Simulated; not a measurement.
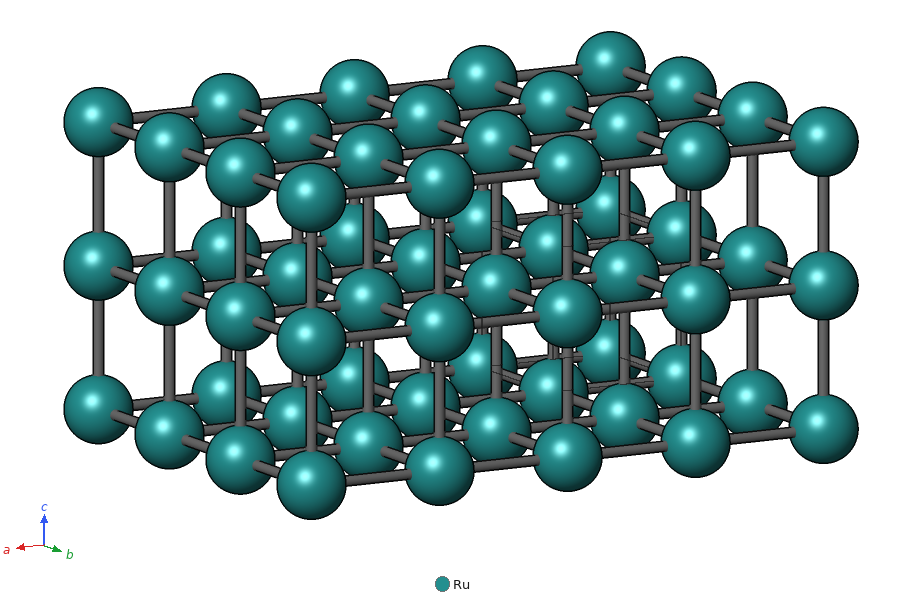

An orthographic ball-and-stick view of the structure, from a general direction. A block of 4×3×2 cells is shown, with one conventional unit cell in solid outline.

- The element is ruthenium.
- The structure has Pm-3m (No. 221) symmetry and a primitive cubic lattice.
- The structure is of the kind named simple cubic (α-Po type).
- The cell holds one atom.
- The coordination shell of Ru holds six Ru in an octahedral arrangement.
- The bonds build a three-dimensional framework.

The cell started as a textbook structure type filled with this element (whether it is the usual form wasn't checked). This is the structure after a relaxation with DFT r2SCAN, scalar-relativistic, plane waves, PAW.

Run time: the r2SCAN cell relaxation behind this took 17 s of wall time on one thread (processor not recorded). The program was a development build.
